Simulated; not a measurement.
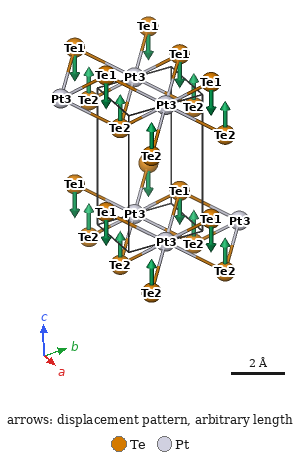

Lattice vibrations of solid Te₂Pt (a generated structure), space group P-3m1 (No. 164), at the zone centre. The optical levels lie at 112 (×2), 149, 157, 162 (×2) cm⁻¹. One mode is drawn. Displacements are drawn as green arrows; their common scale and sign are arbitrary. Style: ball-and-stick. Shown: the conventional cell, slightly off an axis. Lengths and directions refer to the drawn axes.

Method: DFT PBE, scalar-relativistic, plane waves, PAW. Settings: plane-wave cutoff 420 eV; k-point mesh 10 × 10 × 6; occupations gaussian; smearing width 0.01 eV; no spin polarisation.

To which level does it belong?

Answer. The level at 149 cm⁻¹. This is the A₁g mode, optical level 2 of 4, counted from below, Raman-active by symmetry. The Pt atoms stay at rest; all motion is along c; atoms of one kind move against one another, with no net shift of their sublattice.

Limits of the set-up: without a dispersion correction the spacing of layers or molecules that only dispersion holds together is unreliable.

Run time: the PBE phonon run behind this took 7.8 min (wall time) on one thread of Intel Xeon 6975P-C (Granite Rapids), with a peak memory of 1.8 GiB. Launch command: `dft run input.yaml --threads 1 --pin off --max-ram 2560MiB --backend cpu --events-out ev --progress --plain --runs-dir out`. The host was shared, and the program was a development build.
